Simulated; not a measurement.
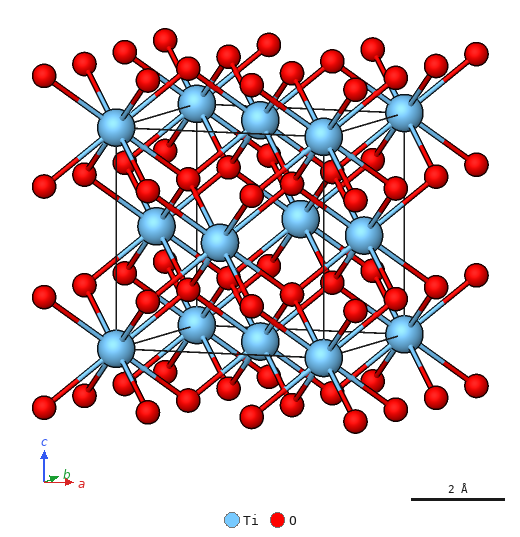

Reference structure: a crystal of TiO₂ (built on the fluorite type) at its r2SCAN-relaxed geometry. Style: ball-and-stick. Shown: the conventional cell (4 times the calculation's cell), slightly off an axis. Lengths and directions refer to the drawn axes.

The calculation used an electronic-structure code, DFT, PBE, plane waves, PAW. Set-up: plane-wave cutoff 420 eV; k-point mesh 10 × 10 × 10; occupations fermi dirac; smearing width 0.02 eV; no spin polarisation.

Now this is done to it. The cell is strained by −1.0 % along [1 1 1] and none across it (volume −1.0 %). The atoms were relaxed with r2SCAN under that strain, and this is a single point on that geometry.

Input file:
```yaml
crystal:
  lattice:
    - [-0.0159788484, 2.3808484095, 2.3808484095]
    - [2.3808484095, -0.0159788484, 2.3808484095]
    - [2.3808484095, 2.3808484095, -0.0159788484]
  atoms:
    - { symbol: Ti, position: [0.0, 0.0, 0.0] }
    - { symbol: O, position: [0.2504152447, 0.2504152447, 0.2504152447] }
    - { symbol: O, position: [0.7495847553, 0.7495847553, 0.7495847553] }
kpoints:
  mp_grid: { grid: [10, 10, 10] }
  band_path:
    path:
      - [0.0, 0.0, 0.0]
      - [0.5, 0.0, 0.5]
      - [0.625, 0.25, 0.625]
      - [0.375, 0.375, 0.75]
      - [0.5, 0.5, 0.5]
      - [0.5, 0.25, 0.75]
      - [0.0, 0.5, 0.5]
    npoints: 1
hamiltonian:
  xc: pbe
scf:
  occupations: { method: fermi_dirac, width: 0.02 }
  n_extra_bands: 4
output:
  forces: true
  stress: true
  eigenvalues: true
  write_density: true
  write_potential: true
  elf: true
  volumetric_format: npy
```

Command:
```bash
dft run input.yaml --threads 4 --pin off --max-ram 4608MiB --backend cpu --events-out ev --progress --plain --runs-dir out
```

Question: Predict the response.

Answer: The energy rises by 4.3 meV per atom. The pressure goes from 5.9 to 8.7 GPa. The principal stresses (compression positive) are 9.2 GPa along [1 1 1] and 8.5 GPa across it. The forces stay under 0.01 eV/Å. The band gap goes from 1.14 to 1.15 eV. Some distances before and after: O–Ti 2.076 → 2.058 to 2.072 Å. The space group (tolerance 0.01 Å) goes from Fm-3m (No. 225) to R-3m (No. 166).

Timing: of two timed runs behind this (PBE single point; inputs of 3 atoms), the shorter took 0.65 s of wall time and the longer 1.2 s, on 4 threads of Arm Neoverse V2. The hosts were shared, and the program was a development build.
